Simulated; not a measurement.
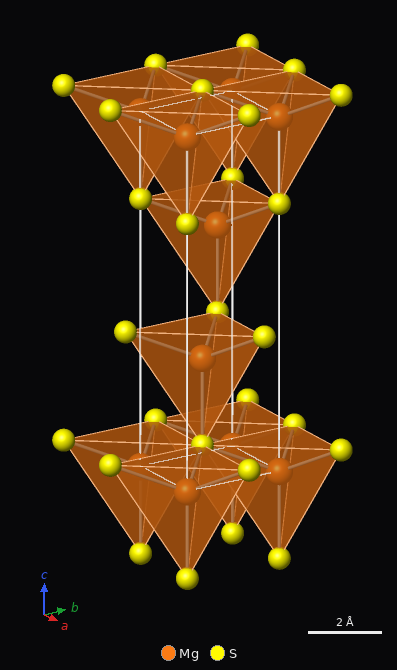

This polyhedral model is shown slightly off an axis. The conventional unit cell is outlined; an atom on or near a face, edge or corner is repeated at each equivalent position. Some atoms of the next cells are drawn as well.

MgS, space group R3m (No. 160), a = 3.905 Å, b = 3.905 Å, c = 9.991 Å, α = 90.00°, β = 90.00°, γ = 120.00°. The cell started as a structure type filled with these elements by a generator (whether the compound takes this form wasn't checked). The cell was then strained or its atoms displaced on purpose. The program was used for an electronic-structure calculation on it.

This one geometry was computed with an electronic-structure code (DFT, plane waves, PAW) at three levels of theory: PBE, r2SCAN and HSE06. It was relaxed with r2SCAN and then strained.

Question: How does the band gap change with the level of theory?

Answer: PBE: a gap of 3.49 eV, direct; r2SCAN: a gap of 4.17 eV, direct; HSE06: a gap of 4.56 eV, direct.

Question: Collect the results in a table.

Answer:
| level | cutoff (eV) | k-mesh of the run's cell | gap (eV) | pressure (GPa) |
| --- | --- | --- | --- | --- |
| PBE | 420 | 8×8×8 | 3.49 | 3.0 |
| r2SCAN | 500 | 8×8×8 | 4.17 | 1.9 |
| HSE06 | 420 | 6×6×6 | 4.56 | 1.9 |

Gaps are taken on the k-mesh, the band path or extra points of each run.

Wall-clock times with 2 atoms in the input: PBE single point, 0.7 s; r2SCAN single point, 1.3 s; HSE06 single point, 12 s. They ran on 4 threads (processor not recorded). Launch command: `dft run input.yaml --threads 4 --pin off --max-ram 3686MiB --backend cpu --events-out ev --progress --plain --runs-dir out`. This isn't a like-for-like benchmark. The program was a development build.
